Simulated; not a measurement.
## Run report: MgO, band-structure calculation

- system: MgO (2 atoms in the cell)
- method: DFT, PBE, plane waves, PAW, no spin polarisation

The structure was built on a prototype by a generator. The geometry comes from this level: r2SCAN (a point of a series of strains). It belongs to a series of runs on one base structure; here: shear_111 strain -1.5%. Figures and captions count atoms from 1; the log counts them from 0 in places.

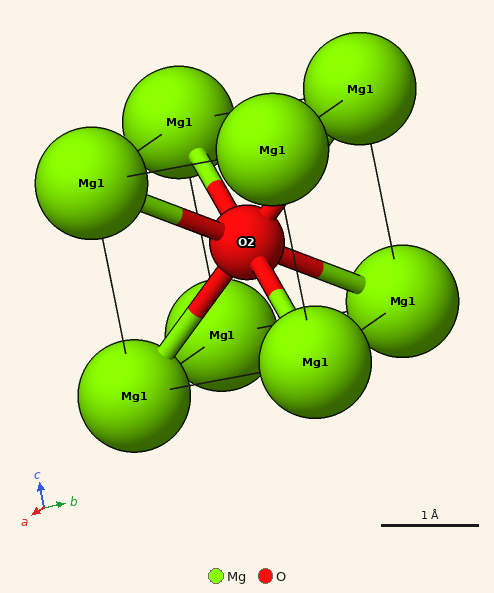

Figure 1. The structure (ball-and-stick view of the cell of the calculation, seen slightly off an axis; atoms are numbered from 1 in the order of the input). Near neighbours in the crystal (not all of them lie inside the picture): Mg has 6 O at 2.09 Å; O has 6 Mg at 2.09 Å.

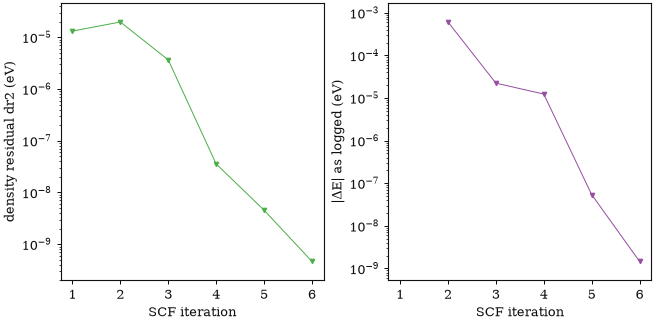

Figure 2. Convergence of the self-consistent field: density residual dr2 and size of the energy change against the SCF iteration. The residual falls almost steadily, with no more than small rises.

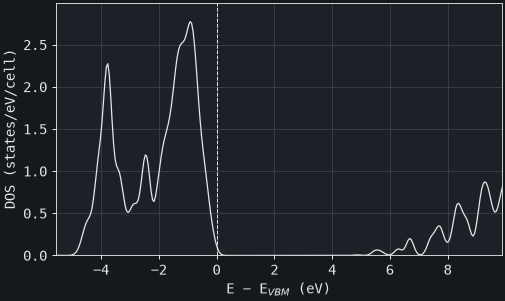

Figure 3. Density of states (the curve is built from the levels of the k mesh with Gaussians 0.3 eV wide, which also blur the band edges), with energies from the valence-band top. There is a gap of 4.87 eV on the k-point mesh. Small ripples come from the finite k-point mesh.

These pictures come from the run below.

### Input file
```yaml
crystal:
  lattice:
    - [-0.0215822521, 2.0805851647, 2.0805851647]
    - [2.0805851647, -0.0215822521, 2.0805851647]
    - [2.0805851647, 2.0805851647, -0.0215822521]
  atoms:
    - { symbol: Mg, position: [0.0, 0.0, 0.0] }
    - { symbol: O, position: [0.5, 0.5, 0.5] }
kpoints:
  mp_grid: { grid: [10, 10, 10] }
  band_path:
    path:
      - [0.0, 0.0, 0.0]
      - [0.5, 0.0, 0.5]
      - [0.625, 0.25, 0.625]
      - [0.375, 0.375, 0.75]
      - [0.5, 0.5, 0.5]
      - [0.5, 0.25, 0.75]
    npoints: 1
hamiltonian:
  xc: pbe
scf:
  occupations: { method: fermi_dirac, width: 0.02 }
  n_extra_bands: 4
output:
  forces: true
  stress: true
  eigenvalues: true
```

Run as:
```bash
dft run input.yaml --threads 4 --pin off --max-ram 3686MiB --backend cpu --events-out ev --progress --plain --runs-dir out
```

### Log
```
scf.n_extra_bands = 4 over 8 filled bands (N_el = 16.0): the run solves 12 bands
Engine: dft, aarch64-unknown-linux-gnu
Pseudopotentials: kind: paw
Pseudopotential: Mg, paw, valence charge 10, recommended cutoff 420 eV (normal), Mg.paw
Pseudopotential: O, paw, valence charge 6, recommended cutoff 420 eV (normal), O.paw
Functional definition: PBE
  parameter kappa = 0.804
  parameter beta = 0.06672455060314922
  exchange = pbe_x(kappa = kappa, mu = beta*pi^2/3)
  correlation = pbe_c(beta = beta)
Crystal: 2 atoms, lattice volume = 18.293 Å³
Basis set: ecut = 420 eV, 337 PW (Γ), exchange–correlation on 40×40×40 points (8 copies of the dense FFT grid, shifted against one another)
Bands: 12, of which v1, the nominal top of the filled ones, is band 8 counted from 1 (7 counted from 0)
Symmetry: 12 space group operations
Space group: R-3m (ITA 166), of the structure as read, at distance tolerance 2.6e-5 Å
k-points: 116 of 1000
Non-local potential: Mg, projectors of the file, l = 0: 3, l = 1: 2, l = 2: 1
Non-local potential: O, projectors of the file, l = 0: 2, l = 1: 2, l = 2: 1
PAW form: soft (Blöchl's): semilocal exchange-correlation on the pseudo side does not see the compensation charge
PAW one-centre angular grid: Mg, 110 points (default); XC on 64 Gauss nodes
PAW one-centre angular grid: O, 110 points (default); XC on 64 Gauss nodes
Initial density: superposition of atomic densities (neutral atoms: chi_scale 0, normalization atom), corrected by the library's trained network
Initial wavefunctions: pseudopotential atomic-orbital guess
Functional: x = pbe(κ = 0.804, μ = 0.2195149727645171), c = pbe(β = 0.06672455060314922)
SCF iter   1: F=—  HF=-2494.111823 eV  |F-HF|=—  |Δ(HF+E_count)|=         —  Δρ=6.30e-4  dr2=1.32e-5  ethr=1.77e-3  ⟨swp⟩=6.0  Hψ=8266  notcnv=0
preconditioner: auto → none  [insulator: Δε(μ)=4.865 eV  Ē_g=18.780 eV  σ=0.020 eV  W_gap=1.00  n_scr=8 (ndim 8)  ℏωp=24.6 eV  f_vac=0.000  D(μ)=0.00/eV (n_scr^D=0)  ε∞_Penn≈2.7]
SCF iter   2: F=—  HF=-2494.112433 eV  |F-HF|=—  |Δ(HF+E_count)|=   6.10e-4  Δρ=4.59e-4  dr2=1.98e-5  ethr=8.22e-8  ⟨swp⟩=3.0  Hψ=3841  notcnv=0
SCF iter   3: F=—  HF=-2494.112455 eV  |F-HF|=—  |Δ(HF+E_count)|=   2.24e-5  Δρ=2.14e-4  dr2=3.66e-6  ethr=8.22e-8  ⟨swp⟩=2.9  Hψ=2177  notcnv=0
iter 4 did not close the SCF: its close was put off for the readings that it lacked (scf_convergence_deferred on its scf_iter line)
SCF iter   4: F=-2494.112467 eV  HF=-2494.112467 eV  |F-HF|=3.70e-8  |Δ(HF+E_count)|=   1.24e-5  Δρ=2.60e-5  dr2=3.57e-8  ethr=2.29e-8  ⟨swp⟩=2.3  Hψ=1975  notcnv=0
iter 5 did not close the SCF: its close was put off for the readings that it lacked (scf_convergence_deferred on its scf_iter line)
SCF iter   5: F=-2494.112467 eV  HF=-2494.112467 eV  |F-HF|=4.32e-9  |Δ(HF+E_count)|=   5.44e-8  Δρ=6.27e-6  dr2=4.56e-9  ethr=2.23e-10  ⟨swp⟩=2.0  Hψ=2257  notcnv=0
SCF iter   6: F=-2494.112467 eV  HF=-2494.112467 eV  |F-HF|=5.07e-10  |Δ(HF+E_count)|=   1.47e-9  Δρ=2.08e-6  dr2=4.66e-10  ethr=2.85e-11  ⟨swp⟩=2.0  Hψ=4086  notcnv=0
SCF 1 converged in 6 iterations: F = -2494.112467 eV  dr2 = 4.66e-10
  greatest PAW one-centre occupation: 1.000 electrons in one spin orbital (limit 2), on the Mg atom at site 0 (counted from 0), in its partial waves of l = 0
NSCF: frozen V_eff on 6 k-points
SCF converged after 6 iterations
Free energy (F): -2494.112467 eV
Harris-Foulkes:  -2494.112467 eV  (|F-HF|=5.07e-10)
Internal energy: -2494.112467 eV  (E = F + TS)
E sigma→0 (E₀):  -2494.112467 eV
Fermi energy:    10.912546 eV
--- Per-component energies (eV) ---
  E_band       = -288.098737
  E_kinetic    = 256.470926
  E_local      = -1589.105635  (includes V_loc(G=0)·N_el)
  E_nonlocal   = 142.859816
  E_hartree    = 549.644536
  E_xc         = -105.487130
  E_vxc        = -135.200867  (∫ρ·V_xc dr)
  E_paw        = -450.043532  (= ΣΔE_a)
  E_vpaw       = -62.414063  (= ΣTr[D̂ρ^β])
  E_aug_tail   = 0.002551  (compensation charges beyond the density's cutoff)
  E_ewald      = -1298.453999
  E_smearing   = -0.000000  (= −TS)
  E_closure    = 0.000000  (closes the sum)
  Σ components = -2494.112467   (vs F -2494.112467, Δ=0.00e0)
--- Forces (eV/Å), atoms counted from 1 ---
  atom   1  Mg    -0.00000000     0.00000000     0.00000000
  atom   2  O     -0.00000000    -0.00000000    -0.00000000
  max |Σ_I F_I| component: 8.41e-30 eV/Å
--- Stress (GPa, compression-positive) ---
        8.371107       1.511520       1.511520
        1.511520       8.371107       1.511520
        1.511520       1.511520       8.371107
  P = ⅓ Tr σ = 8.3711 GPa (83.711 kbar)
--- Band table (eV; the first three rows and the last of 116) ---
  k-point 0: bands = ["-63.8258", "-30.5479", "-30.5420", "-30.5420", "-8.9605", "8.3617", "8.3617", "8.4771", "13.3458", "24.1894", "24.1894", "24.6567"]
  k-point 1: bands = ["-63.8249", "-30.5527", "-30.5473", "-30.5428", "-8.8482", "7.7206", "8.2942", "8.3959", "13.9704", "23.0092", "24.4413", "24.8502"]
  k-point 2: bands = ["-63.8226", "-30.5755", "-30.5504", "-30.5449", "-8.5395", "6.3841", "8.1231", "8.2182", "15.1672", "21.5291", "24.9832", "25.3282"]
  k-point 115: bands = ["-63.8156", "-30.6452", "-30.5523", "-30.5523", "-7.5446", "3.7586", "7.6584", "7.6584", "16.3470", "21.4236", "24.7398", "24.7398"]
```

### File bands.tsv
```
# k_distance	band_0	band_1	band_2	band_3	band_4	band_5	band_6	band_7	band_8	band_9	band_10	band_11
# fermi_ev = 10.912546
# lock_threshold_ev = 1e-6
# [0, 0, 0] at k_distance = 0.000000
# [0.5, 0, 0.5] at k_distance = 1.502286
# [0.625, 0.25, 0.625] at k_distance = 2.036179
# [0.375, 0.375, 0.75] at k_distance = 2.951341
# [0.5, 0.5, 0.5] at k_distance = 3.866504
# [0.5, 0.25, 0.75] at k_distance = 4.923243
# levels_relative_to = fermi_ev
# free_energy_ev = -2494.112467
# largest_residual_norms_ev = 2.322e-4 3.032e-4 4.326e-4 3.906e-4 1.054e-3 6.256e-4 5.008e-4 6.256e-4 3.339e-4 2.890e-4 1.072e-3 5.010e-4
0.000000	-74.738384	-41.460464	-41.454589	-41.454589	-19.873055	-2.550885	-2.550885	-2.435462	2.433302	13.276847	13.276847	13.744192
1.502286	-74.725570	-41.536926	-41.488520	-41.486420	-18.274730	-6.647251	-3.942575	-3.815905	6.646134	7.723188	10.816200	16.694366
2.036179	-74.725730	-41.524313	-41.508916	-41.478485	-18.236111	-6.047600	-5.233379	-3.733614	7.627319	9.591207	10.221691	15.813195
2.951341	-74.725730	-41.524313	-41.508916	-41.478485	-18.236111	-6.047600	-5.233379	-3.733614	7.627319	9.591207	10.221691	15.813195
3.866504	-74.728105	-41.557764	-41.464868	-41.464868	-18.457168	-7.153943	-3.254117	-3.254117	5.434410	10.511086	13.827292	13.827292
4.923243	-74.725562	-41.516763	-41.507683	-41.489494	-18.205624	-5.519637	-5.500531	-4.314255	9.244041	9.310496	9.953345	13.308273
```

### Results in brief

- outcome: converged
- space group (tolerance 0.01 Å): R-3m (166)
- electrons treated: 16
- free energy: −2494.1125 eV
- Fermi energy: 10.913 eV
- gap on the k-point mesh: 4.87 eV
- pressure: 8.37 GPa
- largest force (length of the vector): under 0.001 eV/Å
- hardware: 4 threads of an Arm (aarch64) CPU, shared host
- wall time: 0.87 s (CPU time 2.5 s)
- peak memory: 0.27 GiB

### Notes

The cell is under a pressure of 8.4 GPa at this level, so it is not at its volume of zero pressure.
